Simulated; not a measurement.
# Single-point calculation, with input and output: WSe

WSe (Pm-3m, 2 atoms in the cell), computed with DFT PBE+U, scalar-relativistic, plane waves, PAW, Ueff = 6.2 eV on W d, spin-polarised.

The structure was built on a prototype by a generator; it need not be a known phase. It belongs to a series of runs on one base structure; here: volume fm: 1.18 V/V0. Figures and captions count atoms from 1; the log counts them from 0 in places.

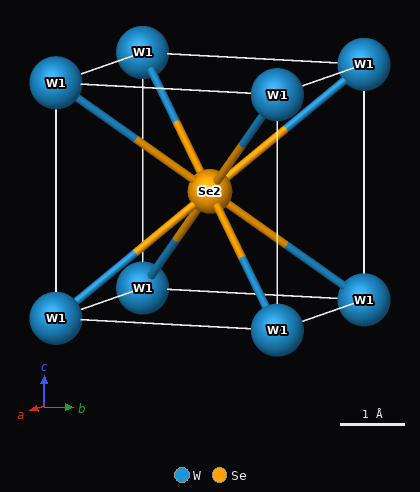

Fig. 1: The structure (ball-and-stick view of the cell of the calculation, seen slightly off an axis; atoms are numbered from 1 in the order of the input). An atom can appear more than once, as a periodic image. Near neighbours in the periodic cell (some may lie outside the picture): W has 8 Se at 3.25 Å; Se has 8 W at 3.25 Å.

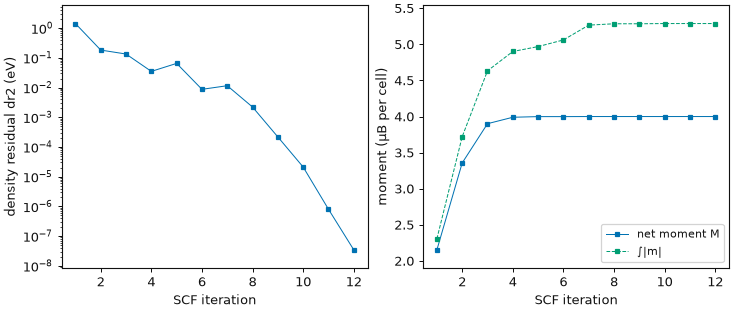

Fig. 2: Convergence of the self-consistent field: density residual dr2 and magnetic moment against the SCF iteration. The residual falls almost steadily, with no more than small rises. The net moment goes from 2.2 to 4.0 μB per cell.

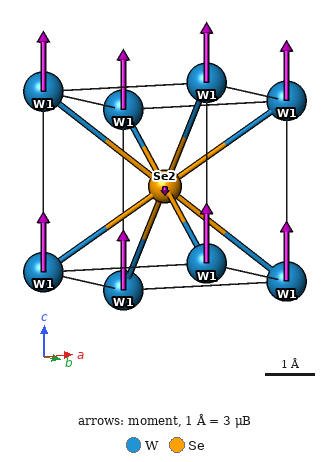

Fig. 3: Magnetic moments of the sites as pink arrows (ball-and-stick view of the cell of the calculation, seen at an oblique angle; atoms are numbered from 1 in the order of the input); small moments hardly show. The run is collinear, so the axis drawn is arbitrary. Site moments: W1 (3.81 μB); Se2 (−0.61 μB). They are counted near the atoms and needn't add up to the moment of the cell.

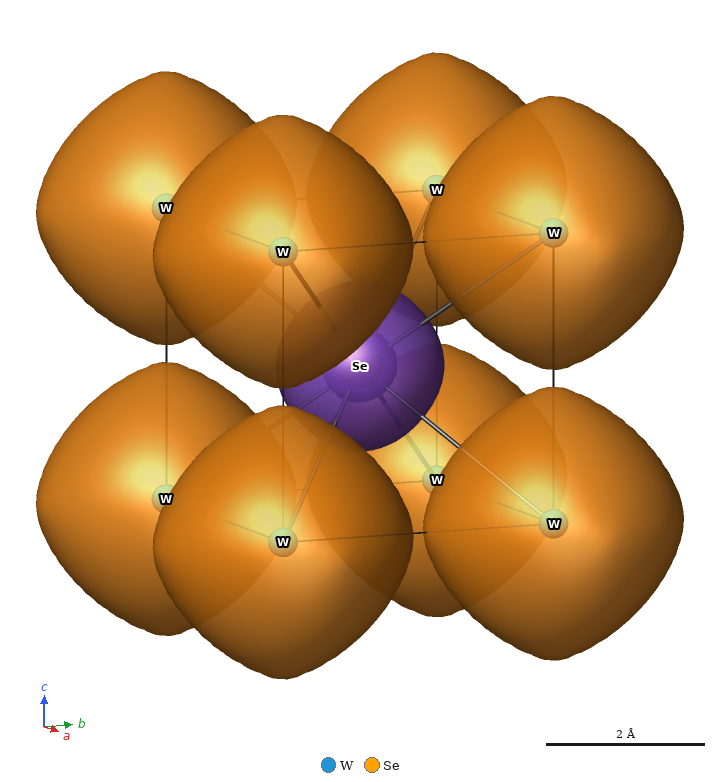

Fig. 4: Isosurfaces of the magnetisation density (up minus down) at +0.06 (orange) and −0.06 e/Å³ (purple), seen slightly off an axis. Sticks mark near contacts. The outline is the cell set on symmetry axes of the magnetic structure. The cell of the calculation (2 atoms) carries 4.0 μB net. The plotted fields are those of the smooth pseudo-waves, so they aren't physical inside the PAW spheres.

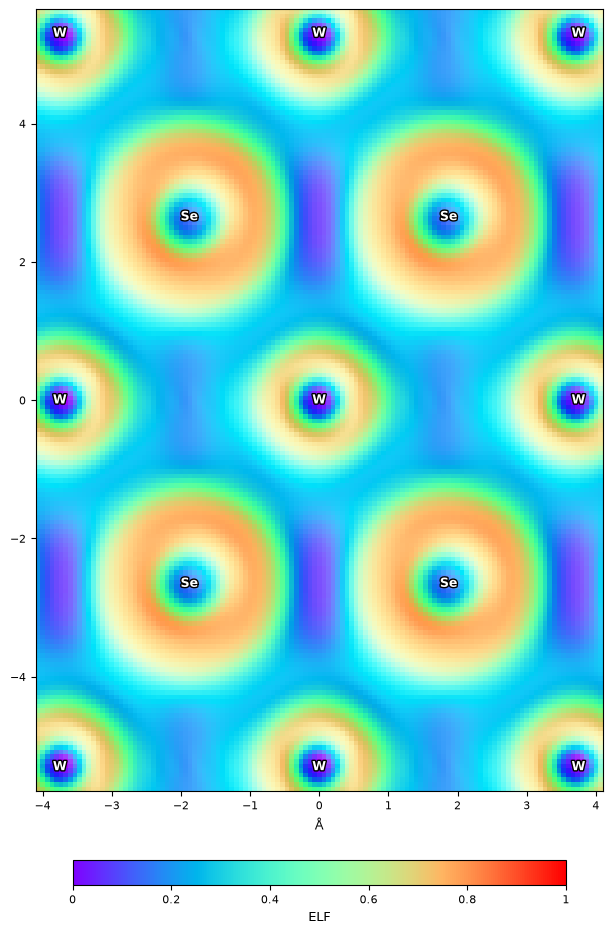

Fig. 5: ELF on the (101̄) plane of the conventional cell of the magnetic structure. Atoms in the plane: W and Se. W–Se (3.25 Å): the ELF peaks at about 0.80 in the valence shell of Se, 0.9 Å from its nucleus, and drops to about 0.25 between the two atoms. The strong features right at W lie inside the PAW spheres (semicore, d or f shells) and say nothing about bonding.

The input and output of the run follow.

## Input file
```yaml
crystal:
  lattice:
    - [3.7499585308, 0.0, 0.0]
    - [0.0, 3.7499585308, 0.0]
    - [0.0, 0.0, 3.7499585308]
  atoms:
    - { symbol: W, position: [0.0, 0.0, 0.0], spin: 1.0 }
    - { symbol: Se, position: [0.5, 0.5, 0.5] }
basis:
  ecutwfc: 420
kpoints:
  mp_grid: { grid: [12, 12, 12] }
hamiltonian:
  xc: pbe
  hubbard: { sites: [{ species: W, l: d, u_eff: 6.2 }] }
scf:
  occupations: { method: gaussian, width: 0.1 }
output:
  forces: true
  stress: true
  eigenvalues: true
  populations: true
  write_density: true
  write_potential: true
  elf: true
  volumetric_format: npy
magnetization:
  spin_polarized: true
```

Run as:
```bash
dft run input.yaml --threads 1 --pin off --max-ram 2560MiB --backend cpu --events-out ev --progress --plain --runs-dir out
```

## Log
```
W: projections on atomic orbitals take those of the free atom [Kr 4d10 4f14] 5s2 5p6 5d4 6s2, of charge +0.00 (hamiltonian.pseudopotentials.projection_atoms); the dataset's partial waves leave at most 6.5e-5 of an orbital's norm unspanned inside its sphere
Se: projections on atomic orbitals take those of the free atom [Ar] 3d10 4s2 4p4, of charge +0.00 (hamiltonian.pseudopotentials.projection_atoms); the dataset's partial waves leave at most 2.3e-6 of an orbital's norm unspanned inside its sphere
Engine: dft, x86_64-unknown-linux-gnu
Pseudopotentials: kind: paw
Pseudopotential: W, paw, valence charge 14, recommended cutoff 420 eV (normal), W.paw
Pseudopotential: Se, paw, valence charge 16, recommended cutoff 420 eV (normal), Se.paw
Functional definition: PBE
  parameter kappa = 0.804
  parameter beta = 0.06672455060314922
  exchange = pbe_x(kappa = kappa, mu = beta*pi^2/3)
  correlation = pbe_c(beta = beta)
Crystal: 2 atoms, lattice volume = 52.733 Å³
Basis set: ecut = 420 eV, 1021 PW (Γ), exchange–correlation on 54×54×54 points (8 copies of the dense FFT grid, shifted against one another)
Bands: 20, of which v1, the nominal top of the filled ones, is band 15 counted from 1 (14 counted from 0)
Symmetry: 48 space group operations
Space group: Pm-3m (ITA 221), of the structure as read, at distance tolerance 3.7e-5 Å
Magnetic group: BNS 221.92 (UNI 1594), of the structure as read, at distance tolerance 3.7e-5 Å
k-points: 84 of 1728
Non-local potential: W, projectors of the file, l = 0: 3, l = 1: 2, l = 2: 2, l = 3: 1
Non-local potential: Se, projectors of the file, l = 0: 2, l = 1: 2, l = 2: 3, l = 3: 1
PAW form: soft (Blöchl's): semilocal exchange-correlation on the pseudo side does not see the compensation charge
PAW one-centre angular grid: W, 590 points (default); XC on 64 Gauss nodes
PAW one-centre angular grid: Se, 590 points (default); XC on 64 Gauss nodes
Initial density: superposition of atomic densities (chi_scale 0.1, normalization cell)
Starting moments: Σ|m| = 1 μB on 1 of 2 sites
Initial wavefunctions: pseudopotential atomic-orbital guess
Functional: x = pbe(κ = 0.804, μ = 0.2195149727645171), c = pbe(β = 0.06672455060314922)
SCF iter   1: F=—  HF=-15842.864221 eV  |F-HF|=—  |Δ(HF+E_count)|=         —  Δρ=3.69e-2 (↑1.62e-2 ↓3.69e-2)  dr2=1.42e0  dr2_m=2.61e-1  M=2.153 μB ∫|m|=2.306 μB  β_m=1.00  ethr=3.10e-3  ⟨swp⟩=5.7  Hψ=13796  notcnv=0
preconditioner: auto → Kerker (q_TF=auto, 2.484 Å⁻¹)  [metal: Δε(μ)=0.012 eV  Ē_g=6.725 eV  σ=0.100 eV  W_gap=0.07  n_scr=18 (ndim 8)  ℏωp=17.7 eV  f_vac=0.000  D(μ)=2.26/eV (n_scr^D=18)]
spin=Collinear: Kerker preconditioning applied to the charge; magnetization (m = ρ↑ − ρ↓) channel mixes plain (no charge-response kernel on spin).
SCF iter   2: F=—  HF=-15843.743483 eV  |F-HF|=—  |Δ(HF+E_count)|=   8.79e-1  Δρ=2.98e-2 (↑2.29e-2 ↓2.98e-2)  dr2=1.82e-1  dr2_m=3.20e-1  M=3.357 μB ∫|m|=3.721 μB  β_m=1.00  ethr=3.10e-3  ⟨swp⟩=2.0  Hψ=5421  notcnv=0  defer=81
SCF iter   3: F=—  HF=-15845.162539 eV  |F-HF|=—  |Δ(HF+E_count)|=    1.42e0  Δρ=2.16e-2 (↑2.16e-2 ↓1.25e-2)  dr2=1.34e-1  dr2_m=1.20e-1  M=3.901 μB ∫|m|=4.633 μB  β_m=1.00  ethr=6.07e-4  ⟨swp⟩=2.0  Hψ=5130  notcnv=0  defer=81
SCF iter   4: F=—  HF=-15846.122839 eV  |F-HF|=—  |Δ(HF+E_count)|=   9.60e-1  Δρ=5.87e-3 (↑5.87e-3 ↓5.29e-3)  dr2=3.49e-2  dr2_m=6.89e-3  M=3.990 μB ∫|m|=4.901 μB  β_m=1.00  ethr=4.47e-4  ⟨swp⟩=2.3  Hψ=6364  notcnv=0  defer=87
SCF iter   5: F=—  HF=-15846.638145 eV  |F-HF|=—  |Δ(HF+E_count)|=   5.15e-1  Δρ=4.52e-3 (↑4.52e-3 ↓3.98e-3)  dr2=6.48e-2  dr2_m=1.47e-3  M=3.999 μB ∫|m|=4.969 μB  β_m=0.30  ethr=1.16e-4  ⟨swp⟩=2.2  Hψ=6903  notcnv=0  defer=99
Mixer restart at iter 5: flushing history
spin-set hold released at iteration 5 (site moments contracting): the magnetisation degrees of freedom join the quasi-Newton model from the next iteration; the mixer history was flushed
SCF iter   6: F=—  HF=-15846.879457 eV  |F-HF|=—  |Δ(HF+E_count)|=   2.41e-1  Δρ=3.24e-3 (↑1.80e-3 ↓3.24e-3)  dr2=8.69e-3  dr2_m=1.92e-3  M=3.999 μB ∫|m|=5.061 μB  β_m=0.65  ethr=1.16e-4  ⟨swp⟩=1.4  Hψ=3954  notcnv=0  defer=99
SCF iter   7: F=—  HF=-15847.195018 eV  |F-HF|=—  |Δ(HF+E_count)|=   3.16e-1  Δρ=3.14e-3 (↑3.14e-3 ↓1.11e-3)  dr2=1.15e-2  dr2_m=1.42e-3  M=4.000 μB ∫|m|=5.266 μB  β_m=0.76  ethr=2.90e-5  ⟨swp⟩=2.3  Hψ=6793  notcnv=0  defer=100
SCF iter   8: F=—  HF=-15847.195650 eV  |F-HF|=—  |Δ(HF+E_count)|=   6.32e-4  Δρ=9.33e-4 (↑9.33e-4 ↓6.78e-4)  dr2=2.20e-3  dr2_m=9.55e-5  M=4.000 μB ∫|m|=5.285 μB  β_m=0.72  ethr=2.90e-5  ⟨swp⟩=2.0  Hψ=6095  notcnv=0  defer=96
SCF iter   9: F=—  HF=-15847.195067 eV  |F-HF|=—  |Δ(HF+E_count)|=   5.84e-4  Δρ=4.37e-4 (↑3.52e-4 ↓4.37e-4)  dr2=2.17e-4  dr2_m=3.02e-5  M=4.000 μB ∫|m|=5.285 μB  β_m=0.86  ethr=7.32e-6  ⟨swp⟩=2.0  Hψ=5630  notcnv=0  defer=97
SCF iter  10: F=—  HF=-15847.195191 eV  |F-HF|=—  |Δ(HF+E_count)|=   1.25e-4  Δρ=1.35e-4 (↑1.35e-4 ↓7.40e-5)  dr2=2.11e-5  dr2_m=1.73e-6  M=4.000 μB ∫|m|=5.288 μB  β_m=0.93  ethr=7.22e-7  ⟨swp⟩=2.0  Hψ=4275  notcnv=0  defer=97
SCF iter  11: F=—  HF=-15847.195200 eV  |F-HF|=—  |Δ(HF+E_count)|=   8.90e-6  Δρ=2.13e-5 (↑2.13e-5 ↓1.93e-5)  dr2=8.02e-7  dr2_m=3.34e-8  M=4.000 μB ∫|m|=5.288 μB  β_m=0.96  ethr=7.04e-8  ⟨swp⟩=2.0  Hψ=4513  notcnv=0  defer=102
SCF iter  12: F=-15847.195201 eV  HF=-15847.195201 eV  |F-HF|=1.62e-8  |Δ(HF+E_count)|=   5.34e-7  Δρ=4.00e-6 (↑3.75e-6 ↓4.00e-6)  dr2=3.44e-8  dr2_m=7.35e-10  M=4.000 μB ∫|m|=5.288 μB  ethr=3.33e-10  ⟨swp⟩=8.4  Hψ=20715  notcnv=0
SCF 1 converged in 12 iterations: F = -15847.195201 eV  dr2 = 3.44e-8
  greatest PAW one-centre occupation: 1.000 electrons in one spin orbital (limit 2), on the Se atom at site 1 (counted from 0), in its partial waves of l = 2
SCF converged after 12 iterations
Magnetization: 3.9998 μB (16.9999 up, 13.0001 down)
Absolute magnetization: 5.2595 μB (∫|ρ↑−ρ↓|, with the PAW one-centre terms)
Spin contamination: 0.4984 ħ² per cell (⟨S²⟩ above its minimum at these occupations)
Per-site moments (μB) at R_I (Å): [(3.8096491354278488, 1.3396182322095254), (-0.6073948140175045, 1.3396182322095254)]
Free energy (F): -15847.195201 eV
Harris-Foulkes:  -15847.195201 eV  (|F-HF|=1.62e-8)
Internal energy: -15847.192597 eV  (E = F + TS)
E sigma→0 (E₀):  -15847.193899 eV
Entropy (-TS):   -0.002604 eV (-1.302 meV/atom)
Fermi energy:    9.991843 eV
--- Per-component energies (eV) ---
  E_band       = -604.848293
  E_kinetic    = 566.223237
  E_local      = -3332.693201  (includes V_loc(G=0)·N_el)
  E_nonlocal   = -588.500976
  E_hartree    = 1502.125619
  E_xc         = -366.852325
  E_vxc        = -331.359232  (∫ρ·V_xc dr)
  E_hubbard    = 1.551008  (on-site DFT+U / exact-exchange correction)
  E_vhub       = -11.769584  (the Hubbard potential's part of the band-sum identity)
  E_paw        = -10476.974566  (= ΣΔE_a)
  E_vpaw       = 89.003207  (= ΣTr[D̂ρ^β])
  E_aug_tail   = -0.000651  (compensation charges beyond the density's cutoff)
  E_ewald      = -3152.070742
  E_smearing   = -0.002604  (= −TS)
  E_closure    = -0.000000  (closes the sum)
  Σ components = -15847.195201   (vs F -15847.195201, Δ=0.00e0)
--- Forces (eV/Å), atoms counted from 1 ---
  atom   1  W     -0.00000000     0.00000000    -0.00000000
  atom   2  Se    -0.00000000     0.00000000    -0.00000000
  max |Σ_I F_I| component: 4.60e-31 eV/Å
--- Stress (GPa, compression-positive) ---
       -7.834443      -0.000000      -0.000000
        0.000000      -7.834443       0.000000
        0.000000       0.000000      -7.834443
  P = ⅓ Tr σ = -7.8344 GPa (-78.344 kbar)
--- Band table (eV; the first three rows and the last of 168) ---
  k-point 0 ↑: bands = ["-63.6919", "-37.9019", "-37.9019", "-37.9019", "-37.9014", "-37.9014", "-28.2445", "-28.2445", "-28.2445", "-3.1812", "5.0741", "5.0741", "7.8700", "7.8700", "7.8700", "8.0408", "8.7661", "8.7661", "8.7661", "18.2587"]
  k-point 1 ↑: bands = ["-63.6919", "-37.9019", "-37.9019", "-37.9019", "-37.9014", "-37.9014", "-28.2469", "-28.2443", "-28.2443", "-3.1426", "5.0757", "5.0964", "7.4837", "7.6095", "7.6095", "7.8784", "9.0660", "9.0660", "9.4076", "18.0926"]
  k-point 2 ↑: bands = ["-63.6920", "-37.9019", "-37.9019", "-37.9019", "-37.9014", "-37.9012", "-28.2535", "-28.2439", "-28.2439", "-3.0332", "4.9468", "5.1583", "7.0168", "7.1863", "7.1863", "7.9014", "9.6062", "9.6062", "10.2558", "17.6745"]
  k-point 83 ↓: bands = ["-62.0644", "-37.9837", "-37.9837", "-37.9833", "-37.9833", "-37.9833", "-26.0542", "-26.0542", "-26.0542", "-2.4026", "6.5732", "6.5732", "6.5732", "13.5427", "13.5427", "13.5427", "15.1975", "16.5908", "16.5908", "16.5908"]
Occupation matrices written to [file]
--- Löwdin populations: 2 sites ---
  site symbol       q [e]    m [muB]
     0      W     13.4252     4.6845
     1     Se     16.4502    -0.7671
  spilling = 0.004155 (of n_electrons = 30.000000)
```

## File populations.tsv
```
# site	symbol	l	j	q_up	q_dn
# orbitals = lowdin
# n_electrons = 30.000000
# spilling = 0.004155
# projection_atom_W: [Kr 4d10 4f14] 5s2 5p6 5d4 6s2
# projection_atom_Se: [Ar] 3d10 4s2 4p4
0	W	0_5S	-	0.998643	0.998352
0	W	0_6S	-	0.429254	0.202226
0	W	1_5P	-	2.999448	2.999027
0	W	2_5D	-	4.627528	0.170725
1	Se	0_4S	-	0.989845	0.959536
1	Se	1_4P	-	1.851694	2.649202
1	Se	2_3D	-	4.999982	4.999901
```

## Results in brief

```json
{"quantity": "outcome", "value": "converged"}
{"quantity": "space group (tolerance 0.01 Å)", "value": "Pm-3m (221)"}
{"quantity": "electrons treated", "value": "30"}
{"quantity": "free energy", "value": "−15847.1952 eV"}
{"quantity": "Fermi energy", "value": "9.992 eV"}
{"quantity": "gap on the k-point mesh", "value": "none (metallic)"}
{"quantity": "net moment of the cell", "value": "4.00 μB"}
{"quantity": "integrated absolute moment", "value": "5.26 μB"}
{"quantity": "pressure", "value": "−7.83 GPa"}
{"quantity": "largest force (length of the vector)", "value": "under 0.001 eV/Å"}
{"quantity": "hardware", "value": "1 thread of Intel Xeon @ 2.50GHz (Skylake/Cascade Lake), 192 GiB of memory available, shared host"}
{"quantity": "wall time", "value": "23 s"}
{"quantity": "peak memory", "value": "0.54 GiB"}
```

The electronic state found may not be the lowest one. Spin–orbit coupling is left out, which matters for W. The cell is under a tension of 7.8 GPa at this level, so it is not at its volume of zero pressure.
